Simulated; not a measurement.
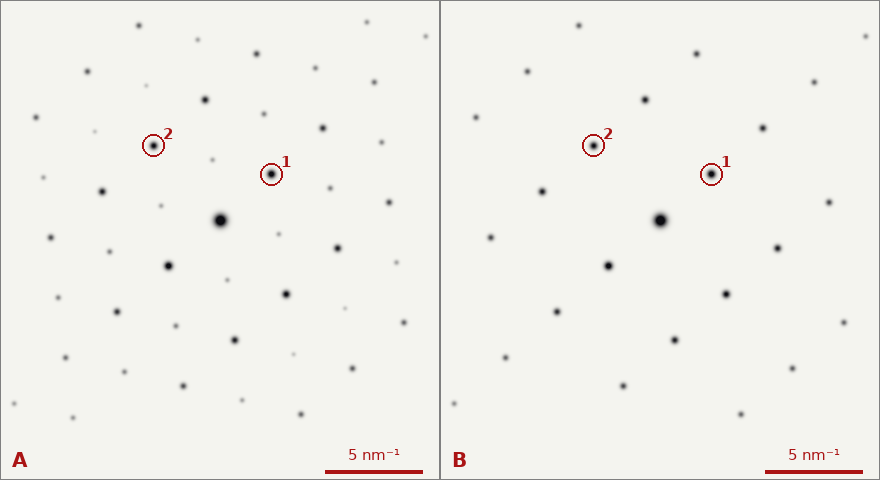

Kinematic electron diffraction patterns (120 kV, B = 0.5 Å², same scale) along [001] of the run's own cell, for the start and the end of one relaxation of Ag with DFT, PAW plane waves, r2scan. k mesh 8×8×8. The start is a generated model structure, and the relaxation ends in the nearest stationary point of its symmetry, not necessarily the ground state. Spot 1 is -1 -1 0 and spot 2 is 1 -1 0 in both.

Start structure:

```
CELL_PARAMETERS angstrom
1.94263 3.36474 0.00000
-1.94263 3.36474 0.00000
0.00000 -2.24316 3.37931
ATOMIC_POSITIONS crystal
Ag 0.23389 0.23389 0.70167
Ag 0.76611 0.76611 0.29833
```

Which pattern belongs to the start structure, and which to the relaxed one?

A is the start: its cell gives d(1) = 2.803 Å, d(2) = 1.943 Å and an angle of 90.0°. The spot positions hardly differ, so the intensities decide: those computed from the start structure match A, and B is the relaxed structure.

Name reflections whose intensity changes strongly on relaxation.

1 2 0, 3 2 0 fade out of sight.

Summarise the relaxation behind the change.

The cell was held fixed; with the mean shift removed, the atoms moved by up to 0.16 Å relative to the cell; the space group stayed R-3m (No. 166); the free energy fell by 100 meV an atom.

The run behind this (2 atoms in its input) needed 35 s (wall time) on 2 threads of Arm Neoverse N1, with a peak memory of 0.51 GiB. Command: `dft run input.yaml --threads 2 --pin off --max-ram 2560MiB --backend cpu --events-out ev --progress --plain --runs-dir out`. The host was shared, and the program was a development build.
